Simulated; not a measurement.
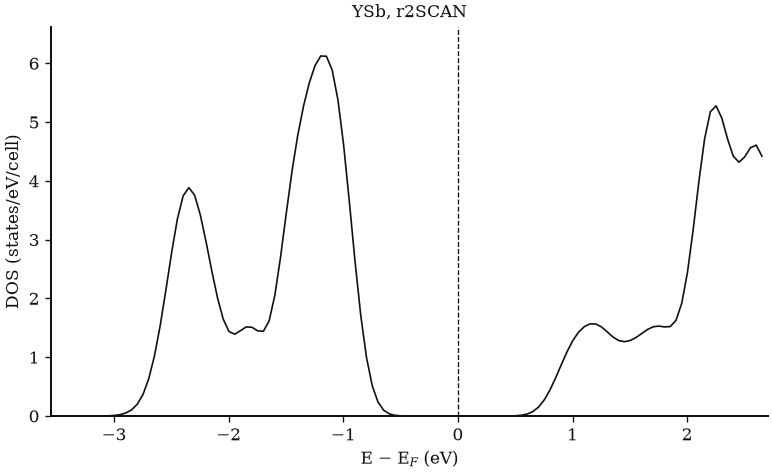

What does this figure show?

Density of states of YSb, space group Imm2 (No. 44), 2 atoms in the cell, zincblende type, shear (xy) strain +1.9%. DFT, r2SCAN, plane waves, PAW, no spin polarisation, 6×6×6 k mesh, 500 eV cutoff. Energies are counted from the Fermi level, put mid-gap where there is a gap. The curve is built from the levels of the k mesh with Gaussians 0.3 eV wide, which also blur the band edges.

There is a gap; over the k points computed it is 1.70 eV (direct among those points). The upper group of valence states starts about 1.9 eV under the valence-band top (which lies at −0.8 eV on this axis), with a gap beneath it; it holds about 6 electrons a cell. Within the window shown, the tallest peak of the filled states lies 0.3 eV under the valence-band top, at about 6.1 states per eV and cell.

Spin-orbit coupling is left out, which matters for Sb.

Time and hardware: the r2SCAN single point behind this (2 atoms in its input) took 3.1 s (wall time) on 4 threads of Intel Xeon Platinum 8559C (Emerald Rapids). The host was shared, and the program was a development build.
